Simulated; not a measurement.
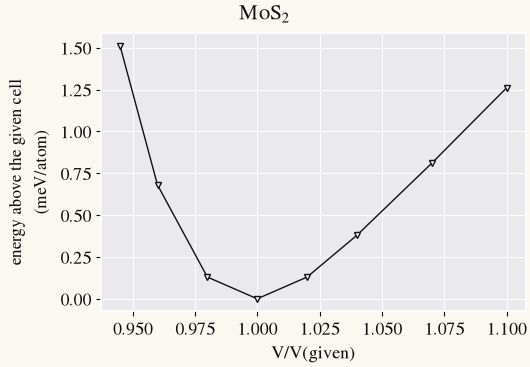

The picture above shows the energy above the given cell against V/V(given) for MoS₂, space group P-3m1 (No. 164) (cell built by us, not taken from a database).

Starting cell:
```
Mo S
1.0
     3.19341    0.00000    0.00000
    -1.59671    2.76558    0.00000
     0.00000    0.00000    6.77165
Mo S
1 2
Direct
  0.00000 0.00000 0.00000
  0.33333 0.66667 0.23384
  0.66667 0.33333 0.76616
```

Calculation: plane-wave density functional theory, PAW datasets, Gaussian smearing 0.05 eV: equation of state, the given cell scaled in volume with shape and atoms relaxed at each volume (as far as symmetry leaves them free). Level: PBE, collinear spin. The state reached is without moments.

- PAW set: soft_2
- wave cutoff: 420 eV
- k mesh: 12×12×6

V(given) is 19.93 Å³/atom.

From this curve and the settings, what does the calculation give for the pressure at the same points?

The pressure falls from 0.578 GPa at V/V(given) 0.945 to −0.143 GPa at 1.100, and changes sign near 1.001.

```
V/V(given)  pressure (GPa)
     0.945           0.578
     0.960           0.345
     0.980           0.138
     1.000           0.008
     1.020          -0.116
     1.040          -0.147
     1.070          -0.125
     1.100          -0.143
```

Keep in mind: no dispersion term, layers or molecules are underbound; no fit given, since scatter or the place of the minimum failed its tests; not tested for a lower state; in some of the runs the starting moments died away.

Cost: 8 of the runs behind this (inputs of 3 atoms) took 27 to 40 s of wall time each (median 31 s), on 2 threads of Arm Neoverse V1. Launch command: `dft run input.yaml --threads 2 --pin off --max-ram 2662MiB --backend cpu --events-out ev --progress --plain --runs-dir out`. The hosts were shared, and the program was a development build.
